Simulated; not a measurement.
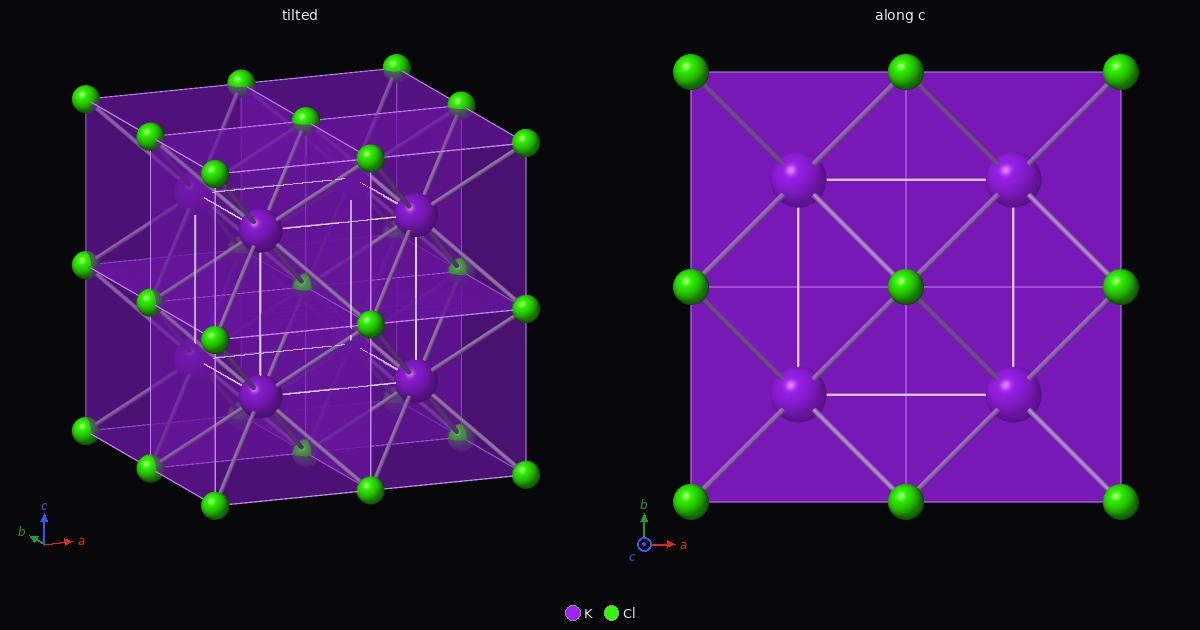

Drawn in the polyhedral manner and seen slightly off an axis and along the c axis. The unit cell is outlined; an atom on or near a face, edge or corner is repeated at each equivalent position. Some neighbours outside the box are added.

KCl, a = 3.726 Å, b = 3.726 Å, c = 3.783 Å, α = 90.00°, β = 90.00°, γ = 90.00°. Strictly the space group is P4/mmm (No. 123, within 0.01 Å). It is a distorted form of a primitive cubic structure, space group Pm-3m (No. 221) within 0.25 Å: caesium chloride (CsCl, B2) type. It goes back to a structure type filled with these elements by a generator (whether the compound takes this form wasn't checked). The cell was then strained or its atoms displaced on purpose. It went into a calculation with the program.

This one geometry was computed with an electronic-structure code (DFT, plane waves, PAW) at three levels of theory: r2SCAN, HSE06 and PBE. It was relaxed with r2SCAN and then strained.

Question: How does the band gap change with the level of theory?

Answer: PBE: a gap of 5.10 eV, indirect; r2SCAN: a gap of 5.87 eV, indirect; HSE06: a gap of 6.44 eV, indirect.

Question: Collect the results in a table.

Answer:
| level | cutoff (eV) | k-mesh of the run's cell | gap (eV) | pressure (GPa) |
| --- | --- | --- | --- | --- |
| r2SCAN | 500 | 8×8×8 | 5.87 | 0.5 |
| HSE06 | 420 | 6×6×6 | 6.44 | 1.1 |
| PBE | 420 | 8×8×8 | 5.10 | 1.6 |

Gaps are taken on the k-mesh, the band path or extra points of each run.

Wall time of the runs with 2 atoms in the input: PBE single point, 3 s; r2SCAN single point, 6.4 s; HSE06 single point, 1.8 min. They ran on 4 threads (processor not recorded). Launch command: `dft run input.yaml --threads 4 --pin off --max-ram 3686MiB --backend cpu --events-out ev --progress --plain --runs-dir out`. The times give a sense of scale, and aren't a controlled comparison. The program was a development build.
